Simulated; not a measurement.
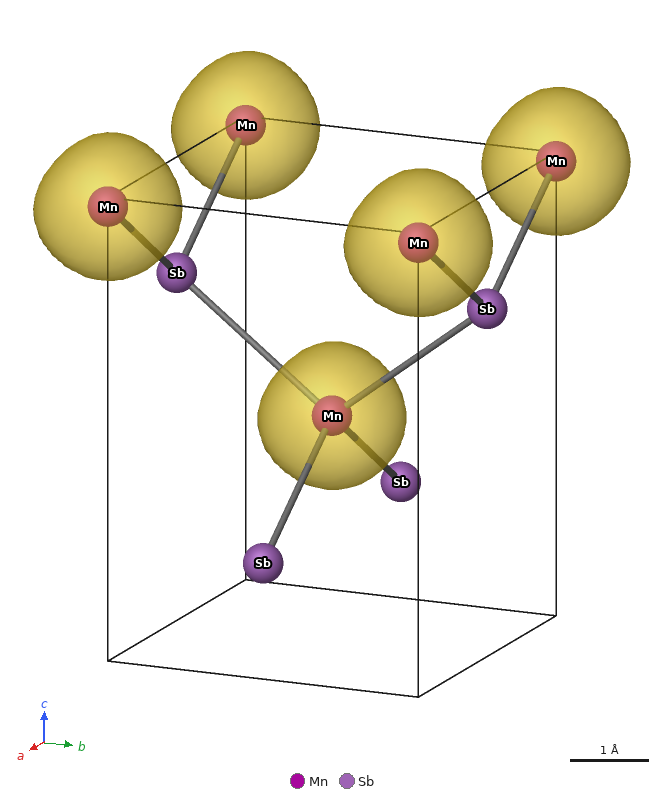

Figure. MnSb. Isosurface of the spin density at +0.2 e/Å³ (yellow), seen slightly off an axis. Sticks mark near contacts.

Space group Imm2; started from the zincblende prototype, which need not be the ambient phase; changed on purpose from its base cell (atom 1 (Mn) moved 0.12 A along z); not relaxed (largest force 0.7 eV/Å); spin-polarised.

Computed with an electronic-structure code, DFT r2SCAN, scalar-relativistic, plane waves, PAW.

Core electrons are frozen (PAW), and the valence fields are smoothed inside the atomic spheres.

```cif
data_structure
_symmetry_space_group_name_H-M 'P 1'
_symmetry_Int_Tables_number 1
_cell_length_a 4.3845
_cell_length_b 4.3845
_cell_length_c 6.2006
_cell_angle_alpha 90.000
_cell_angle_beta 90.000
_cell_angle_gamma 90.000
_cell_volume 119.20
loop_
_atom_site_label
_atom_site_type_symbol
_atom_site_fract_x
_atom_site_fract_y
_atom_site_fract_z
_atom_site_occupancy
Mn1 Mn 0.00000 0.00000 0.98065 1
Mn2 Mn 0.50000 0.50000 0.48065 1
Sb1 Sb 0.50000 0.00000 0.75000 1
Sb2 Sb 0.00000 0.50000 0.25000 1
```

> Describe the spin distribution.

The largest spin moments sit on Mn: +4.1 μB (×2) in one cell of 4 atoms, with smaller moments on other sites: Sb (up to −0.22 μB): parallel main moments, as they must be, since the calculation's own cell holds one magnetic site. The cell of the calculation (2 atoms) carries 4.0 μB of net spin moment.

The r2SCAN single point behind this (2 atoms in its input) took 71 s of wall time on 2 threads of Arm Neoverse V2, with a peak memory of 0.86 GiB. The command was `dft run input.yaml --threads 2 --pin off --max-ram 2662MiB --backend cpu --events-out ev --progress --plain --runs-dir out`. The host was shared, and the program was a development build.
